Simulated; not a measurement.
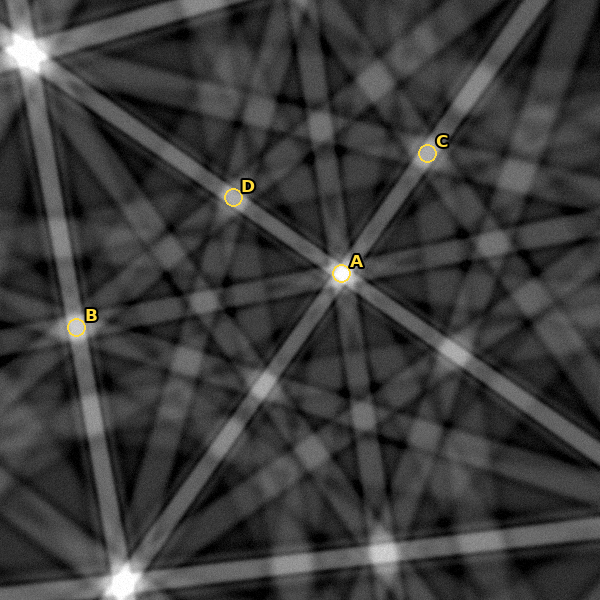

Simulated Kikuchi (electron backscatter) pattern at 20 kV: kinematic bands of width 2θ(Bragg) in gnomonic projection, seen from the camera side; the frame spans ±37° from its centre. Crystal: Tl, space group I4/mmm (No. 139), a = 3.37 Å, c = 4.99 Å. Structure: the end point of a relaxation with DFT PBEsol, scalar-relativistic, plane waves, PAW; the starting structure was generated, so it need not be a known form of this composition.

Pole A is [110] and pole B is [131].

### Index the poles C and D.

C is [33-1], 19.3° from A and 51.3° from B. D is [120], 18.4° from A and 26.3° from B.

### Which band joins A and B, and how wide is it?

It comes from the planes common to both zones. The strongest order is 1 -1 2 with d = 1.723 Å, so the band is 2θ = 2.9° wide (λ = 0.0859 Å).

The PBEsol cell relaxation behind this took 37 s of wall time on one thread (processor not recorded). The program was a development build.
